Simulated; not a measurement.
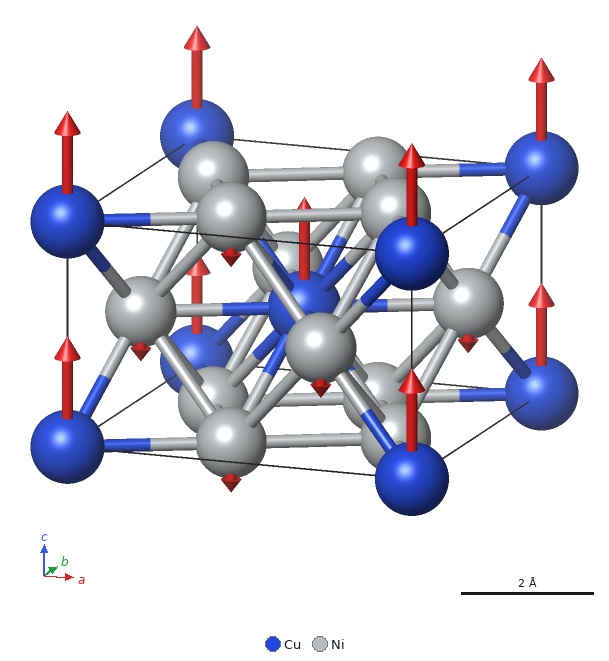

Lattice vibrations of a crystal of CuNi$_{4}$ (a generated structure), at the zone centre. The optical levels lie at 183 (×2), 187, 196, 220, 222 (×2), 226, 249, 251, 257 (×2) cm⁻¹. One mode is drawn. The red arrows give the relative displacements of the atoms. Style: ball-and-stick. Shown: the conventional cell (2 times the calculation's cell), slightly off an axis. Lengths and directions refer to the drawn axes.

Theory: DFT PBE, scalar-relativistic, plane waves, PAW. (plane-wave cutoff 420 eV; k-point mesh 12 × 12 × 12; occupations fermi dirac; smearing width 0.15 eV; no spin polarisation)

The frequencies depend somewhat on the k-mesh and the smearing.

Q: Which of these frequencies is the drawn mode's?

A: The level at 220 cm⁻¹. This is the A_u mode, optical level 4 of 9, counted from below, infrared-active by symmetry. The Cu sublattice moves against the Ni sublattice, along c; the kinetic energy is shared as Cu 79 %, Ni 21 %. In this calculation the crystal has no gap, so free carriers would screen its infrared response.

Cost: the PBE phonon run behind this took 10 min of wall time on 4 threads of Intel Xeon at 2.7 GHz, with a peak memory of 4.4 GiB. The command was `dft run input.yaml --threads 4 --pin off --max-ram 8192MiB --backend cpu --events-out ev --progress --plain --runs-dir out`. The host was shared, so the time is rough. The program was a development build.
